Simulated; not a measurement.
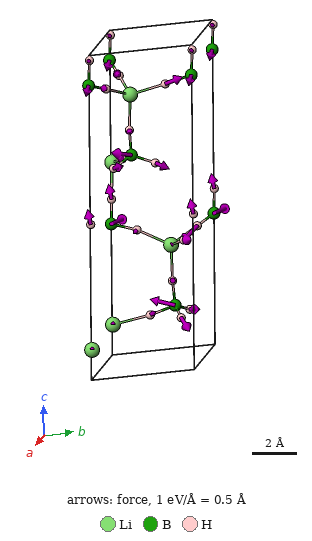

Starting geometry of crystalline LiBH4 (a generated structure, set up in P1) (coarse preliminary run) with the computed forces as purple arrows. A ball-and-stick model of the cell of the calculation, seen slightly off an axis.

The calculation used DFT PBE, scalar-relativistic, plane waves, PAW. Settings: plane-wave cutoff 420 eV; k-point mesh 3 × 3 × 1; occupations gaussian; smearing width 0.1 eV; no spin polarisation; cell and atoms relaxed; force threshold 0.025 eV/Å; at most 60 steps.

Question: What follows when this structure is relaxed?

Answer: It isn't relaxed: the largest force vector, on a B atom, is 3.74 eV/Å. The final displacements have little in common with the starting forces (cosine between the two patterns 0.04). The atom that moves furthest relative to the cell is an H atom (1.29 Å along [−1 −3 1]). Largest moves by element: H 1.29 Å, B 0.34 Å, Li 0.26 Å. Cell: a 4.900 → 4.252 Å (−13.2 %), b 5.006 → 4.278 Å (−14.5 %), c 15.541 → 13.379 Å (−13.9 %), α 90.2° → 90.0°, β 87.7° → 94.7°, γ 120.8° → 120.9°. Volume −36.4 %. Some distances before and after: H–Li 3.649 → 1.952 Å, H–Li 3.548 → 1.945 Å, H–Li 3.532 → 1.989 Å, H–Li 3.669 → 2.131 Å. New near contacts form: H–Li (3.55 → 1.95 Å), H–Li (3.65 → 1.95 Å). Near contacts open: H–Li (1.68 → 2.45 Å). Among the angles between lasting bonds that change: Li–H–B 176.2° → 98.3°, Li–H–B 173.5° → 96.5°, Li–H–B 175.8° → 125.2°. The space group stays P1 (No. 1). Over 38 accepted moves (43 points after the start) the energy falls by 117 meV per atom. Largest force component: 3.7 eV/Å at the start, 0.02 eV/Å at the end. The pressure goes from 0.49 to −0.18 GPa. The line search rejected the trial steps at points 13, 19, 29, 40 of the run, counted from 0. At 1 point the geometry stayed and the basis and grid were re-selected for the new cell (energy shift of 1.5 meV per atom at most each time). Cost: 5.9 min on 1 thread of Arm Neoverse V1, on a shared host, peak memory 0.55 GiB.
